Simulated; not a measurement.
System: CuI.

How it was computed, with an electronic-structure code: relaxed lattice of one prototype by several density functionals, zero stress, symmetry kept, spin-unpolarised plane waves.

- prototype: zincblende
- atoms in cell: 2
- periodic directions: 3

Describe the result: the volume per atom by functional. The cases: PBE; LDA; PBEsol; HSE06; r2SCAN.

The least value, 25.194 Å³, is that of LDA, and the largest, 28.454 Å³, that of HSE06.

```
functional  volume per atom (Å³)  lattice constant a (Å)
       PBE                28.107                   6.081
       LDA                25.194                   5.863
    PBEsol                26.185                   5.939
     HSE06                28.454                   6.106
    r2SCAN                27.326                   6.024
```

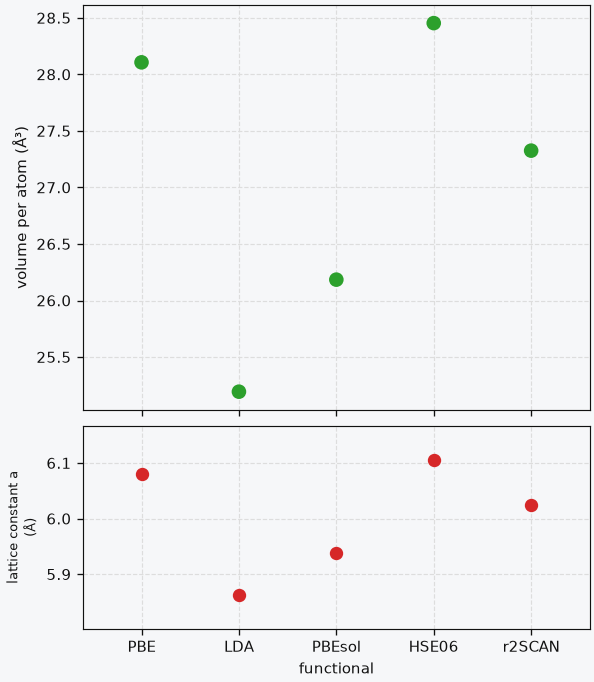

Timing: 5 timed runs behind this (inputs of 2 atoms) took 2.1 to 24 s of wall time each (median 3.1 s), on 4 threads of Arm Neoverse V1. The hosts were shared, and the program was a development build.
